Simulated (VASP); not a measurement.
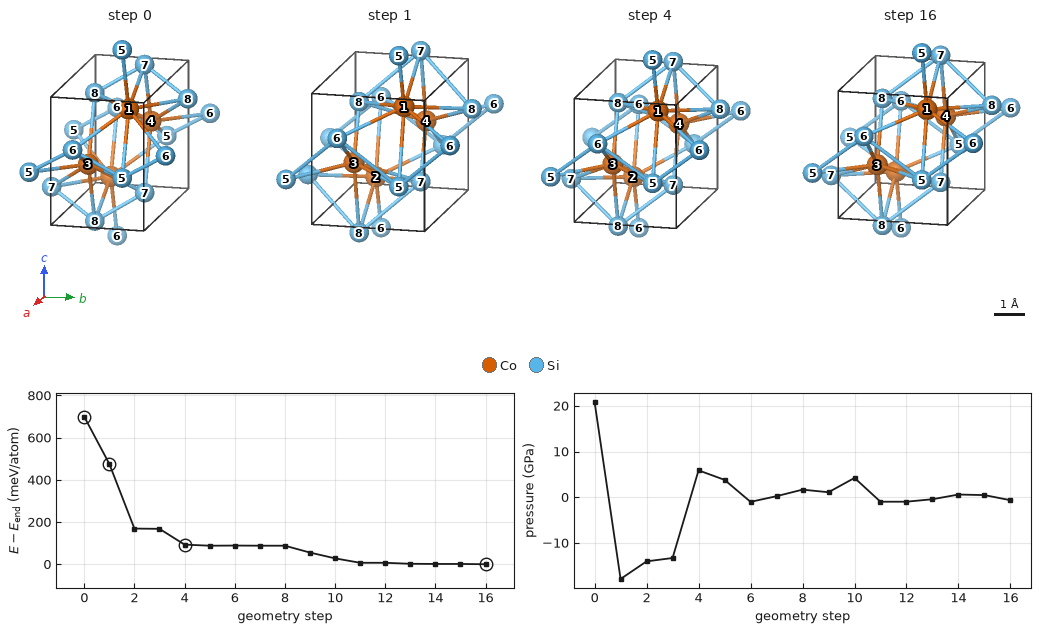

Frames of a relaxation of solid CoSi (a generated structure, set up in Pnma), marked on the history of the run. A ball-and-stick model of the cell of the calculation, seen slightly off an axis.

The run lets cell and atoms move.

The calculation used Kohn-Sham DFT of a periodic cell, PBE, VASP PAW PBE potentials, recommended (VASP).

Input file:
```
SYSTEM = CoSi
PREC = Normal
ENCUT = 520
EDIFF = 1E-4
ISMEAR = 0
SIGMA = 0.15
LREAL = .FALSE.
LASPH = .TRUE.
NELM = 60
ALGO = Fast
ISIF = 3
LWAVE = .FALSE.
LCHARG = .FALSE.
ISPIN = 2
MAGMOM = 2 2 2 2 0 0 0 0
LORBIT = 11
LMAXMIX = 4
GGA = PE
IBRION = 2
NSW = 24
EDIFFG = -0.08
KPAR = 2
```

Run as
```bash
cat potpaw_PBE.64/Co/POTCAR potpaw_PBE.64/Si/POTCAR > POTCAR
mpirun -np 2 vasp_std > vasp.out
```

**What happens along the run?**

The largest moves relative to the cell, 0.28 Å, are those of Si5, Si6, Si7 and Si8. Si8 goes roughly along −c. Largest moves by element: Si 0.28 Å, Co 0.15 Å. The volume changes by −2.5 %, with a 6.150 → 5.148 Å (−16.3 %), b 3.300 → 3.880 Å (+17.6 %), c 4.540 → 4.499 Å (−0.9 %). Near-neighbour distances that change, for instance: Si5–Si7 3.327 → 2.672 Å, Si5–Si6 1.979 → 2.517 Å, Co1–Si5 2.479 → 2.288 Å, Co1–Si7 2.426 → 2.367 Å. The space group stays Pnma (No. 62). After 16 geometry steps the energy has fallen by 699 meV per atom. Largest force component: 7.5 eV/Å at the start, 0.044 eV/Å at the end. Pressure: 20.83 GPa at the start and −0.66 GPa at the end. It ran on 2 threads of AMD EPYC 9R45 96-Core Processor (Zen 5), with other jobs on the host. From step 0 to 1: Si atoms move most (0.39 Å), volume +21.7 %, energy −223 meV per atom. From step 1 to 4: Si atoms move most (0.13 Å), volume −19.6 %, energy −383 meV per atom. From step 4 to 16: Co atoms move most (0.16 Å), volume −0.3 %, energy −93.0 meV per atom.

Time and hardware: the PBE cell relaxation behind this (8 atoms in its input) took 3.2 min (wall time) on 2 MPI ranks of AMD EPYC 9R45 (Zen 5). The machine was shared with other jobs, which can slow a run.
